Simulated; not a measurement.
**Run report: Si16O, molecular dynamics (part 2 of 2)**

The same run, continued: Si16O (defect cell, 17 atoms in the cell); DFT LDA, scalar-relativistic, plane waves, PAW, spin-polarised; cutoff 420 eV, 2×2×2 k-mesh, Fermi–Dirac smearing of 0.05 eV, collinear spins. It belongs to a series of runs on one base structure; here: dynamics from the start.

Geometry of the input (Å; fractional positions):
```
0.0000  5.4300  5.4300
5.4300  0.0000  5.4300
5.4300  5.4300  0.0000
Si -0.0332  0.0119  0.0101
Si 0.1325  0.1058  0.1065
Si -0.0064  0.0527  0.4771
Si 0.1338  0.1057  0.6546
Si -0.0072  0.4762  0.0545
Si 0.1318  0.6557  0.1065
Si -0.0067  0.4764  0.4771
Si 0.0984  0.6343  0.6333
Si 0.5021  -0.0055  -0.0060
Si 0.5938  0.1356  0.1351
Si 0.5033  -0.0061  0.5091
Si 0.6241  0.1341  0.6209
Si 0.5015  0.5095  -0.0057
Si 0.6239  0.6215  0.1331
Si 0.4708  0.5103  0.5090
Si 0.6240  0.6211  0.6212
O  1.0024  0.3323  0.3330
```

Output, continued
```
md step    59: t =    59.00 fs  T =   942.6 K  F+E_penalty+E_count = -10288.14441231 eV  E_kin = 2.071396 eV  (6 SCF iters)
md step    60: t =    60.00 fs  T =   906.8 K  F+E_penalty+E_count = -10288.15297396 eV  E_kin = 1.992546 eV  (6 SCF iters)
md step    61: t =    61.00 fs  T =   824.2 K  F+E_penalty+E_count = -10288.16004474 eV  E_kin = 1.811009 eV  (6 SCF iters)
md step    62: t =    62.00 fs  T =   872.0 K  F+E_penalty+E_count = -10288.16892506 eV  E_kin = 1.916241 eV  (6 SCF iters)
md step    63: t =    63.00 fs  T =   951.6 K  F+E_penalty+E_count = -10288.17691530 eV  E_kin = 2.091061 eV  (7 SCF iters)
md step    64: t =    64.00 fs  T =   943.8 K  F+E_penalty+E_count = -10288.18502170 eV  E_kin = 2.074028 eV  (6 SCF iters)
md step    65: t =    65.00 fs  T =   979.7 K  F+E_penalty+E_count = -10288.19918855 eV  E_kin = 2.152922 eV  (6 SCF iters)
md step    66: t =    66.00 fs  T =   967.4 K  F+E_penalty+E_count = -10288.21277180 eV  E_kin = 2.125753 eV  (6 SCF iters)
md step    67: t =    67.00 fs  T =  1012.2 K  F+E_penalty+E_count = -10288.22675619 eV  E_kin = 2.224215 eV  (6 SCF iters)
md step    68: t =    68.00 fs  T =   915.9 K  F+E_penalty+E_count = -10288.23965309 eV  E_kin = 2.012521 eV  (6 SCF iters)
md step    69: t =    69.00 fs  T =   919.2 K  F+E_penalty+E_count = -10288.24967676 eV  E_kin = 2.019842 eV  (6 SCF iters)
md step    70: t =    70.00 fs  T =   877.6 K  F+E_penalty+E_count = -10288.26435257 eV  E_kin = 1.928541 eV  (7 SCF iters)
md step    71: t =    71.00 fs  T =   970.9 K  F+E_penalty+E_count = -10288.27576570 eV  E_kin = 2.133378 eV  (7 SCF iters)
md step    72: t =    72.00 fs  T =  1035.1 K  F+E_penalty+E_count = -10288.27472422 eV  E_kin = 2.274544 eV  (7 SCF iters)
md step    73: t =    73.00 fs  T =  1008.0 K  F+E_penalty+E_count = -10288.26794102 eV  E_kin = 2.215082 eV  (7 SCF iters)
md step    74: t =    74.00 fs  T =  1049.9 K  F+E_penalty+E_count = -10288.25141432 eV  E_kin = 2.306998 eV  (7 SCF iters)
md step    75: t =    75.00 fs  T =  1054.4 K  F+E_penalty+E_count = -10288.22067303 eV  E_kin = 2.316865 eV  (6 SCF iters)
md step    76: t =    76.00 fs  T =   993.9 K  F+E_penalty+E_count = -10288.18133045 eV  E_kin = 2.184023 eV  (6 SCF iters)
md step    77: t =    77.00 fs  T =  1079.6 K  F+E_penalty+E_count = -10288.13552576 eV  E_kin = 2.372358 eV  (7 SCF iters)
md step    78: t =    78.00 fs  T =  1087.8 K  F+E_penalty+E_count = -10288.07883507 eV  E_kin = 2.390270 eV  (7 SCF iters)
md step    79: t =    79.00 fs  T =  1035.2 K  F+E_penalty+E_count = -10288.01108581 eV  E_kin = 2.274669 eV  (7 SCF iters)
md step    80: t =    80.00 fs  T =   949.8 K  F+E_penalty+E_count = -10287.94032294 eV  E_kin = 2.087066 eV  (7 SCF iters)
md step    81: t =    81.00 fs  T =   873.1 K  F+E_penalty+E_count = -10287.86921498 eV  E_kin = 1.918549 eV  (7 SCF iters)
md step    82: t =    82.00 fs  T =   893.6 K  F+E_penalty+E_count = -10287.80166384 eV  E_kin = 1.963536 eV  (7 SCF iters)
md step    83: t =    83.00 fs  T =   813.1 K  F+E_penalty+E_count = -10287.73818360 eV  E_kin = 1.786705 eV  (7 SCF iters)
preconditioner: auto → Kerker (q_TF=auto, 2.118 Å⁻¹)  [metal: Δε(μ)=0.130 eV  Ē_g=7.790 eV  σ=0.050 eV  W_gap=0.
[...]
SCF iter   1: F=—  HF=-10288.709321 eV  |F-HF|=—  |Δ(HF+E_count)|=         —  Δρ=8.81e-4 (↑8.81e-4 ↓8.81e-4)  dr2=1.19e-2  dr2_m=0.00e0  M=0.000 μB ∫|m|=0.000 μB  β_m=0.30  ethr=1.53e-5  ⟨swp⟩=4.9  Hψ=1818  notcnv=0  defer=1
preconditioner: auto → Kerker (q_TF=auto, 2.118 Å⁻¹)  [metal: Δε(μ)=0.092 eV  Ē_g=7.852 eV  σ=0.050 eV  W_gap=0.43  n_scr=58 (ndim 8)  ℏωp=17.1 eV  f_vac=0.000  D(μ)=2.30/eV (n_scr^D=8)]
spin=Collinear: Kerker preconditioning applied to the charge; magnetization (m = ρ↑ − ρ↓) channel mixes plain (no charge-response kernel on spin).
SCF iter   2: F=—  HF=-10288.707771 eV  |F-HF|=—  |Δ(HF+E_count)|=   1.55e-3  Δρ=5.90e-4 (↑5.90e-4 ↓5.90e-4)  dr2=5.50e-3  dr2_m=0.00e0  M=0.000 μB ∫|m|=0.000 μB  β_m=0.56  ethr=1.53e-5  ⟨swp⟩=1.0  Hψ=416  notcnv=0
SCF iter   3: F=—  HF=-10288.706513 eV  |F-HF|=—  |Δ(HF+E_count)|=   1.26e-3  Δρ=2.37e-4 (↑2.37e-4 ↓2.37e-4)  dr2=7.98e-4  dr2_m=0.00e0  M=0.000 μB ∫|m|=0.000 μB  β_m=0.51  ethr=7.85e-6  ⟨swp⟩=2.2  Hψ=689  notcnv=0
SCF iter   4: F=—  HF=-10288.706338 eV  |F-HF|=—  |Δ(HF+E_count)|=   1.74e-4  Δρ=4.67e-5 (↑4.67e-5 ↓4.67e-5)  dr2=5.66e-5  dr2_m=0.00e0  M=0.000 μB ∫|m|=0.000 μB  β_m=0.76  ethr=1.14e-6  ⟨swp⟩=2.0  Hψ=674  notcnv=0
SCF iter   5: F=—  HF=-10288.706297 eV  |F-HF|=—  |Δ(HF+E_count)|=   4.16e-5  Δρ=1.96e-5 (↑1.96e-5 ↓1.96e-5)  dr2=6.52e-6  dr2_m=0.00e0  M=0.000 μB ∫|m|=0.000 μB  β_m=0.88  ethr=8.08e-8  ⟨swp⟩=2.6  Hψ=624  notcnv=0
SCF iter   6: F=—  HF=-10288.706295 eV  |F-HF|=—  |Δ(HF+E_count)|=   1.46e-6  Δρ=3.65e-6 (↑3.65e-6 ↓3.65e-6)  dr2=4.23e-7  dr2_m=0.00e0  M=0.000 μB ∫|m|=0.000 μB  β_m=0.94  ethr=9.32e-9  ⟨swp⟩=2.0  Hψ=692  notcnv=0
SCF iter   7: F=-10288.706295 eV  HF=-10288.706295 eV  |F-HF|=4.96e-9  |Δ(HF+E_count)|=   7.29e-8  Δρ=7.69e-7 (↑7.69e-7 ↓7.69e-7)  dr2=1.42e-8  dr2_m=0.00e0  M=0.000 μB ∫|m|=0.000 μB  ethr=1.43e-10  ⟨swp⟩=4.0  Hψ=1199  notcnv=0
SCF 151 converged in 7 iterations: F = -10288.706295 eV  dr2 = 1.42e-8
md step   150: t =   150.00 fs  T =  1860.5 K  F+E_penalty+E_count = -10288.70629521 eV  E_kin = 4.088302 eV  (7 SCF iters)
```

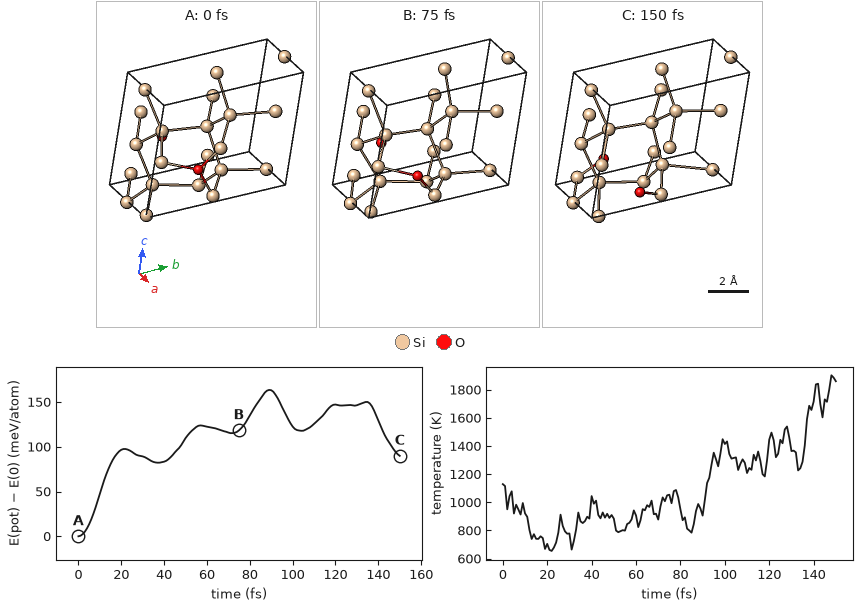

**Figure 1.** Frames of the molecular dynamics (ball-and-stick, reduced simulation cell, seen slightly off an axis) above the curves, on which the letters mark them. The trajectory kept here has 151 frames over 150 fs. The temperature starts at 1129 K, ranges from 655 to 1903 K and averages 1321 K over the second half. The potential energy ends 89.9 meV/atom above its first value. With the common drift removed, the root-mean-square displacement is 0.39 Å, and O17 has moved furthest (1.16 Å).

```
SCF converged after 7 iterations
Magnetization: 0.0000 μB (35.0000 up, 35.0000 down)
Absolute magnetization: 0.0000 μB (∫|ρ↑−ρ↓|)
Spin contamination: 0.0000 ħ² per cell (⟨S²⟩ above its minimum at these occupations)
Per-site moments (μB) at R_I (Å): [(0.0, 0.9344578827033364), (0.0, 0.7219963013500318), (0.0, 0.9308036592242921), (0.0, 0.9243569478947657), (0.0, 0.6972996665410734), (0.0, 0.9581687024680079), (0.0, 0.9345014098253945), (0.0, 0.9308036592242921), (0.0, 0.9116783714182269), (0.0, 0.9343333944596088), (0.0, 0.9243569478947657), (0.0, 0.9355093492931004), (0.0, 0.9017897016145481), (0.0, 0.9017897016145481), (0.0, 0.9397027094121101), (0.0, 0.9398891239968431), (0.0, 0.6972996665410734)]
Free energy (F): -10288.706295 eV
Harris-Foulkes:  -10288.706295 eV  (|F-HF|=4.96e-9)
Internal energy: -10288.687935 eV  (E = F + TS)
E sigma→0 (E₀):  -10288.697115 eV
Entropy (-TS):   -0.018360 eV (-1.080 meV/atom)
Fermi energy:    6.568618 eV
--- Per-component energies (eV) ---
  E_band       = 53.188175
  E_kinetic    = 829.178239
  E_local      = -1062.427879  (includes V_loc(G=0)·N_el)
  E_nonlocal   = 481.876401
  E_hartree    = 368.011445
  E_xc         = -950.705438
  E_vxc        = -848.952589  (∫ρ·V_xc dr)
  E_paw        = -7924.957396  (= ΣΔE_a)
  E_vpaw       = -82.510972  (= ΣTr[D̂ρ^β])
  E_aug_tail   = 0.002564  (compensation charges beyond the density's cutoff)
  E_ewald      = -2031.112085
  E_core_change = 1.446213  (= ΣΔE_core)
  E_smearing   = -0.018360  (= −TS)
  E_closure    = 0.000000  (closes the sum)
  Σ components = -10288.706295   (vs F -10288.706295, Δ=0.00e0)
--- Forces (eV/Å), atoms counted from 1 ---
  atom   1  Si    -0.27406020     2.12354584     0.05839445
  atom   2  Si     1.01501921     0.57850385    -2.17468765
  atom   3  Si     0.98086180    -0.82747957    -0.07731039
  atom   4  Si    -0.66040501    -1.59912931    -1.28819564
  atom   5  Si     1.29193888    -0.03846461     1.71529580
  atom   6  Si     0.74624221    -1.19540444    -0.20168005
  atom   7  Si     1.25941112    -1.84787420    -0.34329050
  atom   8  Si    -0.95271445     1.53827157    -0.52489872
  atom   9  Si    -1.35788507     1.43208638    -0.61681843
  atom  10  Si    -0.27356947     0.63876825    -0.47417161
  atom  11  Si    -0.44232072     0.06141278     0.46142918
  atom  12  Si    -1.20621947     0.74031026     1.43042665
  atom  13  Si    -0.24433986    -1.37571385    -0.55607616
  atom  14  Si     1.12116410     0.46020046     2.06180755
  atom  15  Si     1.28886726     0.85813926     0.35263004
  atom  16  Si    -2.02515221    -0.21087290     0.25197935
  atom  17  O     -0.26685045    -1.33629093    -0.07481073
  max |Σ_I F_I| component: 2.31e-5 eV/Å
--- MD trajectory: 150 steps, t = 0.0 → 150.0 fs ---
  final state: T = 1860.5 K   F+E_penalty+E_count = -10288.70629521 eV   E_kin = 4.088302 eV
```

Trajectory as extended XYZ (Å, eV, eV/Å), 6 of the 151 frames kept, from step=0 to step=150
```
17
Lattice="0.0000 5.4300 5.4300 5.4300 0.0000 5.4300 5.4300 5.4300 0.0000" Properties=species:S:1:pos:R:3:forces:R:3 step=0 time_fs=0.0 energy=-10290.23409 temperature=1129.4
Si    0.1196   -0.1254   -0.1160    0.0152   0.0093  -0.0258
Si    1.1526    1.2977    1.2940   -0.0131  -0.0039   0.0094
Si    2.8768    2.5562    0.2512    0.0001   0.0008  -0.0216
Si    4.1284    4.2812    1.3007    0.0034   0.0047  -0.0003
Si    2.8821    0.2568    2.5467   -0.0234  -0.0106   0.0250
Si    4.1386    1.2941    4.2762   -0.0095  -0.0001   0.0172
Si    5.1773    2.5543    2.5502    0.0195   0.0080   0.0092
Si    6.8827    3.9728    3.9784    0.0016   0.0084  -0.0032
Si   -0.0622    2.6940    2.6968   -0.0064  -0.0053  -0.0031
Si    1.4701    3.9579    3.9608    0.0062   0.0020  -0.0073
Si    2.7310    5.4971    2.6998   -0.0003  -0.0124   0.0016
Si    4.0996    6.7606    4.1169    0.0134   0.0003   0.0217
Si    2.7358    2.6921    5.4898    0.0043  -0.0053   0.0133
Si    4.0971    4.1103    6.7624    0.0094   0.0109  -0.0143
Si    5.5348    5.3198    5.3273    0.0026   0.0168  -0.0100
Si    6.7452    6.7613    6.7607   -0.0178  -0.0002  -0.0189
O     3.6126    7.2508    7.2475   -0.0051  -0.0233   0.0071
17
Lattice="0.0000 5.4300 5.4300 5.4300 0.0000 5.4300 5.4300 5.4300 0.0000" Properties=species:S:1:pos:R:3:forces:R:3 step=30 time_fs=30.0 energy=-10288.71693 temperature=778.9
Si    0.1027   -0.2448   -0.0469    1.4862   1.6521  -0.5174
Si    0.9925    1.2690    1.5286    0.8495  -0.3738  -1.2715
Si    2.7334    2.6428    0.2996   -1.2032  -0.1788   0.2433
Si    4.1411    4.1983    1.2291   -1.0354   0.1275   0.9397
Si    2.9360    0.3826    2.4990   -0.2862  -0.9282  -0.0445
Si    4.2587    1.1720    4.1614    0.2145   0.9397   1.4148
Si    5.3170    2.6558    2.4788    0.0902  -0.6851   0.7346
Si    6.7608    4.0215    4.0136    0.8662  -0.9820  -0.6332
Si   -0.0390    2.7639    2.8762   -0.1621   0.2044   0.7021
Si    1.5951    3.9377    4.1369   -0.0558   0.5605  -1.3981
Si    2.6527    5.4289    2.4750    0.8801   0.1820   2.4940
Si    4.0002    6.9403    4.2653    0.1859  -1.9226  -1.3956
Si    2.8706    2.6433    5.5214    0.7515  -0.5537  -0.0056
Si    4.1973    4.1226    6.8619   -0.8026  -0.1820  -0.2322
Si    5.4874    5.2719    5.3285   -1.0927   1.3834  -0.0022
Si    6.7395    6.7218    6.6455   -0.0131   0.6584  -0.1533
O     3.7005    7.3148    7.4331   -0.6730   0.0983  -0.8748
17
Lattice="0.0000 5.4300 5.4300 5.4300 0.0000 5.4300 5.4300 5.4300 0.0000" Properties=species:S:1:pos:R:3:forces:R:3 step=60 time_fs=60.0 energy=-10288.15297 temperature=906.8
Si    0.2840   -0.2120   -0.1149   -0.4538  -0.6486   1.0648
Si    0.9287    1.2685    1.4936    0.7486   0.1828  -0.2902
Si    2.5005    2.7428    0.2394    1.5515  -1.2986   0.5638
Si    4.0365    4.2553    1.3939    1.0322  -0.4701  -1.3433
Si    2.9413    0.3282    2.5307   -1.1443   1.0278   1.2003
Si    4.3037    1.2133    4.3762    0.3978   0.0761  -1.8298
Si    5.4522    2.6609    2.4759   -0.8580  -0.1859   0.7306
Si    6.8663    3.9358    4.0251   -1.1480   0.7775  -0.5140
Si   -0.0894    2.8022    2.9774   -0.6662  -0.8403  -0.6404
Si    1.7278    3.8611    3.9762   -0.6778  -0.8000   1.5372
Si    2.6679    5.4481    2.7657   -0.0044   1.3506  -1.5326
Si    3.9467    6.6888    4.2008   -0.5823   1.8172   0.5351
Si    3.0405    2.6039    5.6179   -2.5460  -1.3443  -1.5361
Si    3.9527    4.0797    6.8766    1.9931   0.6344   1.5028
Si    5.2687    5.2537    5.3760    1.0859  -0.7334  -0.7842
Si    6.7042    6.6365    6.5324    0.8550   0.4541   1.3388
O     3.4063    7.3125    7.3961    0.4168   0.0006  -0.0026
17
Lattice="0.0000 5.4300 5.4300 5.4300 0.0000 5.4300 5.4300 5.4300 0.0000" Properties=species:S:1:pos:R:3:forces:R:3 step=90 time_fs=90.0 energy=-10287.46017 temperature=905.9
Si    0.2448   -0.1799   -0.1132    0.7572  -1.3340   0.9510
Si    1.1384    1.4000    1.3524   -1.9904  -0.5776  -0.0192
Si    2.6557    2.5060    0.1533    0.3146   2.8125   1.0124
Si    4.0750    4.3384    1.2805   -0.1445  -0.6840   0.6094
Si    2.7409    0.2741    2.5567    0.8614  -0.1843   1.1595
Si    4.4086    1.1905    4.2223   -2.4719  -0.0547   0.1207
Si    5.3180    2.4771    2.6909    0.8433   2.0655  -2.0717
Si    6.8496    3.9985    3.7999    0.0326  -0.3671   0.2042
Si   -0.1859    2.7163    2.7915    1.4556  -1.1409   1.7432
Si    1.6658    3.7923    4.0628   -1.2489   1.5344  -1.2584
Si    2.6838    5.7589    2.7928   -0.0279  -3.6557  -0.7993
Si    3.8937    6.6970    4.3143    3.0199   0.1149  -0.5038
Si    2.8998    2.5464    5.4775    0.6436  -0.2602   0.8406
Si    4.0256    4.0680    6.9990   -0.4200   0.7103  -2.3810
Si    5.4211    5.0891    5.2331   -0.0797   1.0199   1.4928
Si    6.8128    6.6687    6.7036   -1.9054   0.3583  -1.1569
O     3.1116    7.3930    7.3259    0.3605  -0.3573   0.0565
17
Lattice="0.0000 5.4300 5.4300 5.4300 0.0000 5.4300 5.4300 5.4300 0.0000" Properties=species:S:1:pos:R:3:forces:R:3 step=120 time_fs=120.0 energy=-10287.73226 temperature=1445.6
Si    0.1505   -0.3310   -0.0188    0.6840  -0.0924   0.2802
Si    1.1678    1.2318    1.3741   -0.6127   0.5924  -0.0250
Si    2.8270    2.6455    0.3208   -1.9605  -2.3262  -2.1380
Si    3.9479    4.1337    1.2895    2.4154   1.6961   1.8839
Si    2.8130    0.0792    2.6332    0.4414  -0.4661  -0.1254
Si    4.2444    0.9647    4.2072    0.1115   1.4902  -0.8237
Si    5.3302    2.6471    2.6627   -1.1803   0.0421   0.5463
Si    6.9424    3.8704    3.7694    0.3782   0.5058   1.3316
Si   -0.0068    2.5723    2.8486   -1.0345   0.8046  -0.5616
Si    1.5340    3.9792    3.9180   -0.2319  -2.2793   1.5921
Si    2.7565    5.4151    2.8022    0.0533   1.9540  -0.9776
Si    4.1096    6.6835    4.3538    0.2857  -0.0230  -0.6887
Si    2.8606    2.3458    5.3828   -0.8972   2.1404   0.9270
Si    4.1567    4.2021    6.7356    0.3454  -1.8861  -0.5512
Si    5.7900    5.2783    5.3353   -1.9086  -1.5841  -1.0255
Si    6.5321    6.7527    6.7252    3.2330   0.4769   0.8407
O     2.8341    7.2921    7.4443   -0.1222  -1.0453  -0.4848
17
Lattice="0.0000 5.4300 5.4300 5.4300 0.0000 5.4300 5.4300 5.4300 0.0000" Properties=species:S:1:pos:R:3:forces:R:3 step=150 time_fs=150.0 energy=-10288.70629 temperature=1860.5
Si    0.2455   -0.6122    0.0796   -0.2741   2.1235   0.0584
Si    1.0152    1.1767    1.4819    1.0150   0.5785  -2.1747
Si    2.6091    2.6242    0.2179    0.9809  -0.8275  -0.0773
Si    4.0882    4.1491    1.5510   -0.6604  -1.5991  -1.2882
Si    2.9983   -0.1472    2.5151    1.2919  -0.0385   1.7153
Si    4.3044    1.1509    4.2373    0.7462  -1.1954  -0.2017
Si    5.3320    2.8455    2.9242    1.2594  -1.8479  -0.3433
Si    7.1864    3.8041    3.9238   -0.9527   1.5383  -0.5249
Si   -0.0644    2.5921    2.7917   -1.3579   1.4321  -0.6168
Si    1.5928    3.7605    3.9423   -0.2736   0.6388  -0.4742
Si    2.7508    5.4908    2.7480   -0.4423   0.0614   0.4614
Si    4.1953    6.6171    4.1332   -1.2062   0.7403   1.4304
Si    2.8614    2.5625    5.3865   -0.2443  -1.3757  -0.5561
Si    4.1733    3.9766    6.4152    1.1212   0.4602   2.0618
Si    5.6657    5.1955    5.1999    1.2889   0.8581   0.3526
Si    6.9202    6.8122    6.7716   -2.0252  -0.2109   0.2520
O     2.5552    6.8945    7.6924   -0.2668  -1.3363  -0.0748
```

Results in brief

| quantity | value |
| --- | --- |
| outcome | finished |
| mean temperature over the second half | 1321 K |
| trajectory | 150 steps, 150 fs |
| ensemble | nvt_langevin |
| temperature in the input | 1200.0 K |
| time step | 1 fs |
| electrons treated | 70 |
| potential energy (free energy of the electrons) (last step) | −10288.7063 eV |
| Fermi energy (last step) | 6.569 eV |
| net moment of the cell (last step) | 0.00 μB |
| integrated absolute moment (last step) | 0.00 μB |
| largest force (length of the vector) (last step) | 2.469 eV/Å |
| wall time | 14 min |
| peak memory | 0.66 GiB |

Warnings of the run: spin is on but no starting moments are given. The k-point mesh may be coarse for a cell of this size, so the results may not be converged. So short a trajectory is not equilibrated. The logged temperature at the start can lie below the typed one, since it is counted over all degrees of freedom.

Hardware: one thread of AMD EPYC 7R43 (Zen 3). The host was shared, and the program was a development build.
